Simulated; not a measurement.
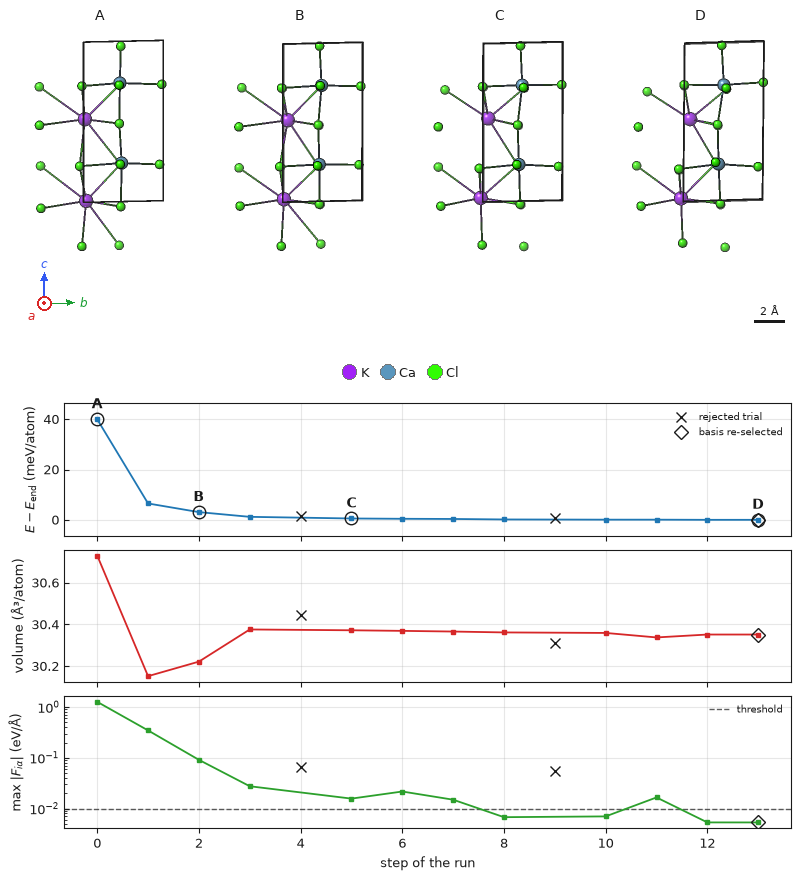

Frames of a relaxation of a crystal of KCaCl₃ (built on the KNbO3-160 type type), marked on the history of the run. Style: ball-and-stick. Shown: the cell of the calculation, along the a axis.

Case: shaken.

These are results of DFT, PBEsol, plane waves, PAW, not measurements. (plane-wave cutoff 420 eV; k-point mesh 4 × 4 × 2; occupations fermi dirac; smearing width 0.05 eV; no spin polarisation; cell and atoms relaxed; force threshold 0.01 eV/Å; at most 120 steps)

Q: Describe the path.

A: The energy falls by 39.9 meV per atom in 10 accepted moves (13 points after the start). The largest force component goes from 1.3 to 0.0053 eV/Å. The pressure goes from 0.29 to 0.00 GPa. The line search rejected the trial steps at points 4, 9 of the run, counted from 0. At 1 point the geometry stayed and the basis and grid were re-selected for the new cell (energy shift of less than 0.05 meV per atom at most each time). The largest move relative to the cell is that of a Cl atom, 0.57 Å roughly along [−2 3 −1]. By element the largest moves are Cl 0.57 Å, K 0.47 Å, Ca 0.30 Å. Cell: a 5.293 → 5.340 Å (+0.9 %), b 5.381 → 5.340 Å (−0.8 %), c 10.797 → 10.664 Å (−1.2 %), α 88.7° → 87.7°, β 89.2° → 87.7°, γ 88.6° → 89.0°. Volume −1.2 %. Among the contacts that change: Cl–K 3.738 → 4.503 Å, Cl–K 3.956 → 4.498 Å, Cl–K 3.875 → 4.362 Å, Cl–K 3.727 → 3.280 Å. Bond angles that change, for instance: Cl–Ca–Cl 88.8° → 102.6°, Cl–K–Cl 96.9° → 108.9°, K–Cl–K 96.9° → 108.9°. The space group (tolerance 0.01 Å) goes from P1 (No. 1) to Cc (No. 9). From step 0 to 2: a Cl atom moves most (0.25 Å), volume −1.7 %, energy −36.9 meV per atom. From step 2 to 5: a Cl atom moves most (0.26 Å), volume +0.5 %, energy −2.5 meV per atom. From step 5 to 13: a Cl atom moves most (0.19 Å), energy −0.5 meV per atom.

```
step  E − E(0), meV/atom  largest force component, eV/Å  pressure, GPa  volume, Å³/atom                      note
   0                0.00                         1.2685           0.29           30.730                          
   1              -33.44                         0.3466           0.09           30.152                          
   2              -36.88                         0.0911           0.10           30.222                          
   3              -38.76                         0.0275          -0.01           30.376                          
   4              -38.61                         0.0655           0.01           30.447                  rejected
   5              -39.41                         0.0157          -0.01           30.372                          
   6              -39.53                         0.0216           0.00           30.369                          
   7              -39.60                         0.0149           0.00           30.366                          
   8              -39.80                         0.0068          -0.01           30.362                          
   9              -39.22                         0.0555           0.06           30.309                  rejected
  10              -39.88                         0.0070          -0.01           30.359                          
  11              -39.89                         0.0165           0.01           30.338                          
  12              -39.95                         0.0053           0.00           30.352                          
  13              -39.94                         0.0053           0.00           30.352  same geometry, new basis
```

Time and hardware: the PBEsol relaxation behind this (10 atoms in its input) took 2.2 min of wall time on 2 threads of Arm Neoverse V2, with a peak memory of 0.59 GiB. Command: `dft run input.yaml --threads 2 --pin off --max-ram 2211MiB --backend cpu --events-out ev --progress --plain --runs-dir out`. The host was shared, and the program was a development build.
